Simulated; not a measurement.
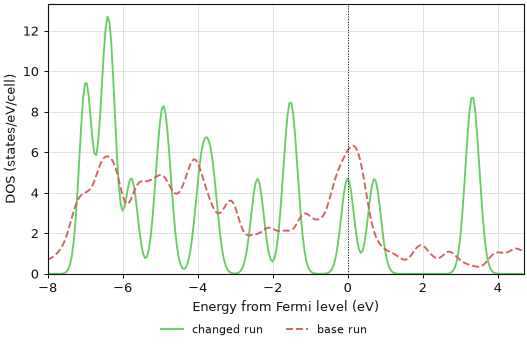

Densities of states of two runs on MnAu$_{2}$, space group Immm (No. 71), 3 atoms in the cell, each from its own Fermi level, built from the levels of each run's k mesh with Gaussians 0.4 eV wide, which blur the band edges.

Input of the base run:

```
crystal:
  lattice:
    - [0.0, 0.0, 4.00970948]
    - [2.81447809, 0.0, 0.0]
    - [1.40723855, 4.21864457, -2.00485424]
  atoms:
    - { symbol: Mn, position: [0.0, 0.0, 0.0] }
    - { symbol: Au, position: [0.353, 0.647, 0.706] }
    - { symbol: Au, position: [0.647, 0.353, 0.294] }
  symmetry: { tolerance: 0.0003 }
kpoints:
  mp_grid: { grid: [7, 7, 7], shift: [0, 0, 0] }
magnetization:
  spin_polarized: false
scf:
  occupations: { method: gaussian, width: 0.2578 }
hamiltonian:
  pseudopotentials: { kind: paw }
  xc: r2scan
basis:
  ecutwfc: 500
output:
  forces: true
  stress: true
  eigenvalues: true
```

Command:
```bash
dft run input.yaml --threads 1 --pin off --max-ram 2560MiB --backend cpu --events-out ev --progress --plain --runs-dir out
```

The second run changes kpoints.mp_grid.grid from [7, 7, 7] to [1, 1, 1] and scf.max_iter from the default to 75.

### What do the changes do to the electronic structure?

Both runs have no gap on their mesh. The coarser mesh has fewer levels, so its curve breaks up into taller, sparser peaks. The free energy falls by 2594 meV an atom. The changed input is faulty (one k-point for a small cell), so its curve is no property of the material.

On the base run: The run has no spin polarisation, so a magnetic state may lie lower. The structure was built from a prototype or by substitution, so it need not be a known phase. The atoms aren't at rest in this cell (largest force 3.0 eV/Å), so the relaxed material can differ. Spin-orbit coupling is left out, which matters for Au.

Time and hardware: of two timed runs behind this (inputs of 3 atoms), the shorter took 2.5 s of wall time and the longer 13 s, on one thread of Arm Neoverse V2. The hosts were shared, so the times are rough. The program was a development build.
